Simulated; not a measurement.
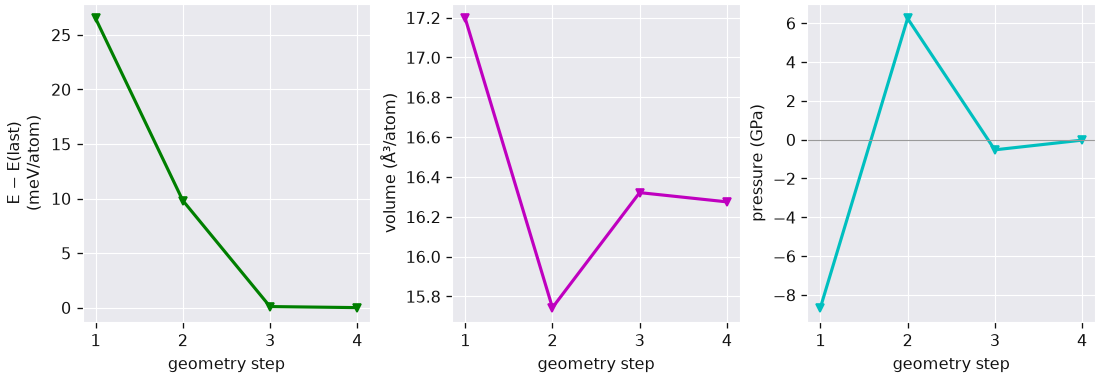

History of a geometry optimisation. Atoms and cell relax. A closing SCF on a freshly chosen basis isn't drawn.

System: NbP (Fm-3m, 2 atoms in the cell).
Method: DFT, PAW plane waves, r2SCAN; cutoff 500 eV, 8×8×8 k-mesh, Fermi–Dirac smearing of 0.1 eV, collinear spins.

Q: How did the optimisation end?

A: The optimisation met its thresholds at geometry 4, counting the start as the first. The energy fell by about 27 meV/atom from the first step to the last. All forces vanish by symmetry, so only the cell moves.

Q: Was the starting cell too large or too small?

A: The volume shrinks from 17.2 to 16.3 Å³ per atom (−5 %), overshooting to 15.7 at step 2, as the pressure goes from −8.7 GPa to about 0 GPa. The start was expanded.

Cost: the run behind this (2 atoms in its input) needed 26 s (wall time) on 2 threads of Arm Neoverse V2. The host was shared with other jobs. The program was a development build.
